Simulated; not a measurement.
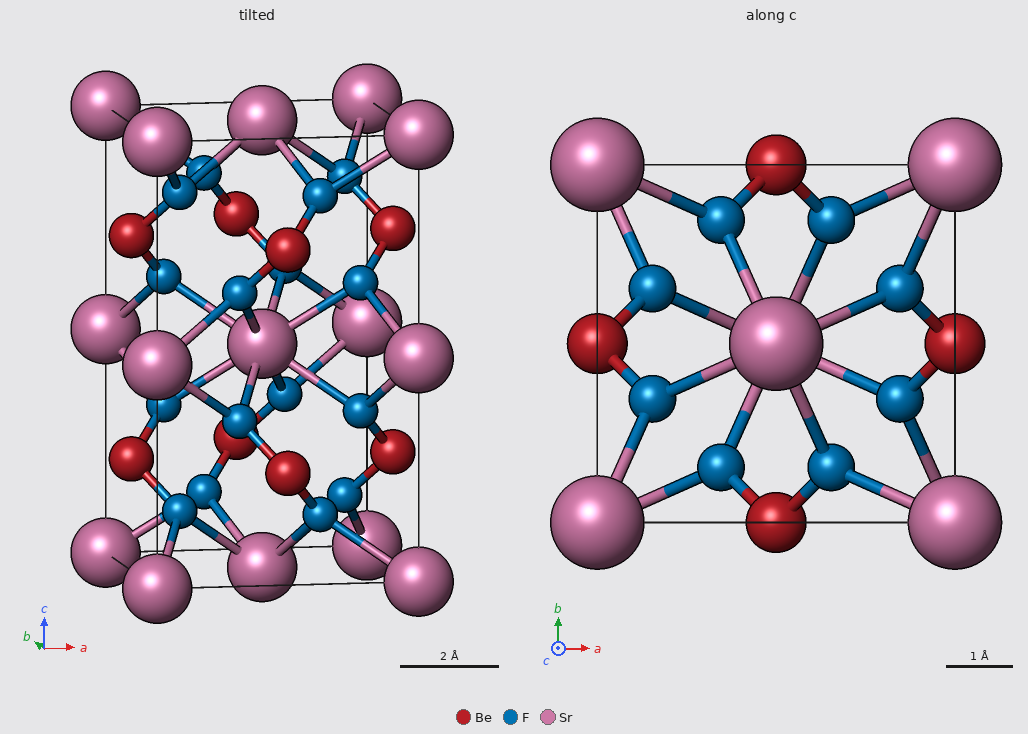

Shown here is a ball-and-stick view of the crystal, taken slightly off an axis and along the c axis. Thin lines show the conventional unit cell, with boundary atoms drawn in all their periodic places. Cell: a = 5.49 Å, b = 5.49 Å, c = 9.30 Å, α = 90.00°, β = 90.00°, γ = 90.00°.

Provenance: a generated cell, made by putting these elements into a known structure type (the compound may or may not exist in this form). This is the structure after a relaxation with DFT, PAW plane waves, LDA.

Explain the picture.

Formula: SrBeF$_{4}$. Symmetry: I4/mcm (No. 140), body-centred tetragonal lattice. With Z = 4, the cell contains 4 Sr, 4 Be, 16 F. Each Be atom has four F in a distorted tetrahedral arrangement at about 1.6 Å around it. F is linked to two Sr and one Be (about 2.5 Å to Sr, 1.6 Å to Be). Sr is coordinated by eight F in a cubic arrangement at about 2.5 Å. With all bonds counted the structure is a three-dimensional framework. Leaving out the bonds to Sr, what remains is separate BeF4 groups.

Method used: unnamed code, DFT, PAW plane waves, LDA. It ran with a kinetic-energy cutoff of 420 eV, k-points about 0.26 Å⁻¹ apart, Fermi-Dirac smearing of 0.1 eV, no spin polarisation.

What does the calculation say: metal or gapped?

An insulator at this level, with a gap of 6.98 eV on the k-mesh.

Give the Bader charge of each element.

Sr +1.69 e; Be +1.75 e; F -0.86 e.

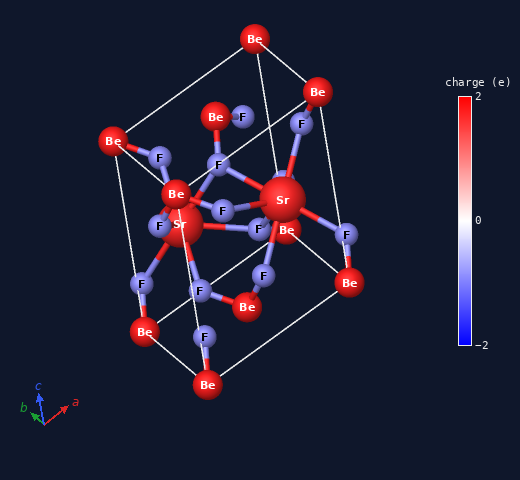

The atoms coloured by those charges. The run's cell of 12 atoms is drawn, so axes and origin can differ from the first picture.

Does this geometry sit at a stationary point of the energy?

Yes. All forces vanish to within 0.01 eV/Å. The pressure is 0.0 GPa, close to zero.

The run behind this (12 atoms in its input) took 77 s of wall time on 2 threads (processor not recorded). Launch command: `dft run input.yaml --threads 2 --pin off --max-ram 2560MiB --backend cpu --events-out ev --progress --plain --runs-dir out`. The program was a development build.
